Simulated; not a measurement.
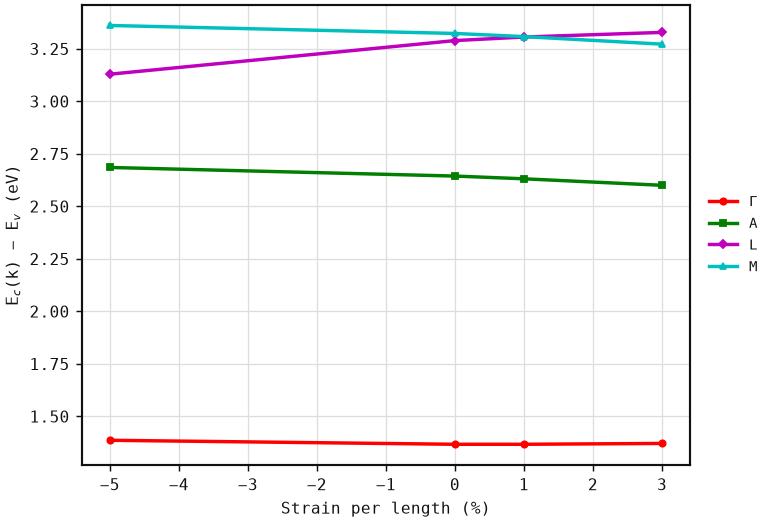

Lowest conduction level at each named k point, counted from the valence-band top at Γ. The names follow the standardised cell of this lattice; in reduced coordinates of the cell that was run, A is (0, 0, 0.5), L is (0.5, 0, 0.5) and M is (0.5, 0, 0).

System: wurtzite AgI, space group P6_3mc, 4 atoms in the cell, relaxed with r2SCAN; unstrained, a = 4.651 Å, c = 7.599 Å (hexagonal axes). All lengths are scaled by the strain listed, and the atoms are relaxed again with r2SCAN. Points keep the names and reduced coordinates of the unstrained primitive cell. Method: PBE, built-in PAW set, no spin polarisation, no spin-orbit coupling, 6×6×4 k mesh, 420 eV cutoff, Fermi-Dirac smearing of 0.02 eV.

How does each level move from −5 % to +3 %?

Answer. Γ stays within 0.02 eV, A falls by 0.08 eV, L rises by 0.20 eV and M falls by 0.09 eV.

How fast do the levels move with strain?

Answer. Straight lines through the points have slopes of −2 at Γ, −10 at A, +26 at L and −11 at M (meV for each 1 % of strain).

Which of these conduction levels is lowest, and does that change?

Answer. The lowest is the one at Γ, over the whole range, so among these points the gap stays direct.

The values:
```
strain  Γ (eV)  A (eV)  L (eV)  M (eV)
  −5 %    1.39    2.69    3.13    3.36
   0 %    1.37    2.64    3.29    3.32
  +1 %    1.37    2.63    3.31    3.31
  +3 %    1.37    2.60    3.33    3.27
```

Spin-orbit coupling is left out, which matters for I. LDA, GGA and most meta-GGA functionals understate gaps.

Cost: 4 timed runs behind this (PBE single point; inputs of 4 atoms) took 6 to 13 s of wall time each, on 2 to 4 threads of Arm Neoverse V1 or Intel Xeon at 2.5 GHz (Skylake/Cascade Lake), where recorded. Launch command of the longest: `dft run input.yaml --threads 2 --pin off --max-ram 2211MiB --backend cpu --events-out ev --progress --plain --runs-dir out`. Some hosts were shared with other jobs. The program was a development build.
